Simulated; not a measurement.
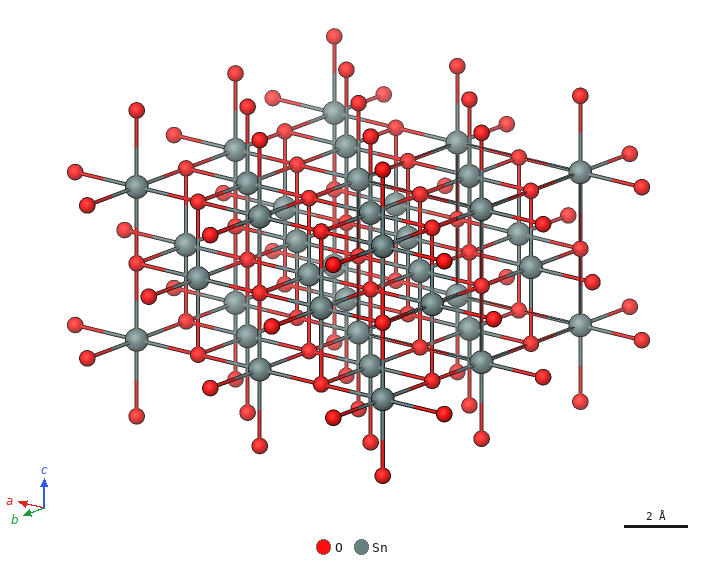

Drawn in the ball-and-stick manner and seen from a general direction. Solid lines give the drawn cell (a repeat of the simulation cell), repeated here 2×2×1 times. Some atoms of the next cells are drawn as well.

SnO, a = 5.07 Å, b = 5.07 Å, c = 5.16 Å, α = 90.00°, β = 90.00°, γ = 90.00°.

The calculation: unnamed code, DFT, HSE06, plane waves, PAW, with E_cut = 420 eV, k-points about 0.36 Å⁻¹ apart, Fermi-Dirac smearing of 0.02 eV, no spin polarisation.

Predict the gap.

A semiconductor at this level, with a gap of 0.21 eV, direct.

Under what pressure is the structure?

The computed pressure is -1.8 GPa (stretched: it would shrink). The stress isn't hydrostatic: its largest component is 2.4 GPa in size.

Its origin is a structure type filled with these elements by a generator (whether the compound takes this form wasn't checked). The cell was then strained or its atoms displaced on purpose. It went into a calculation with the program.

Cost: the HSE06 single point behind this (2 atoms in its input) took 24 s (wall time) on 4 threads (processor not recorded). The program was a development build.
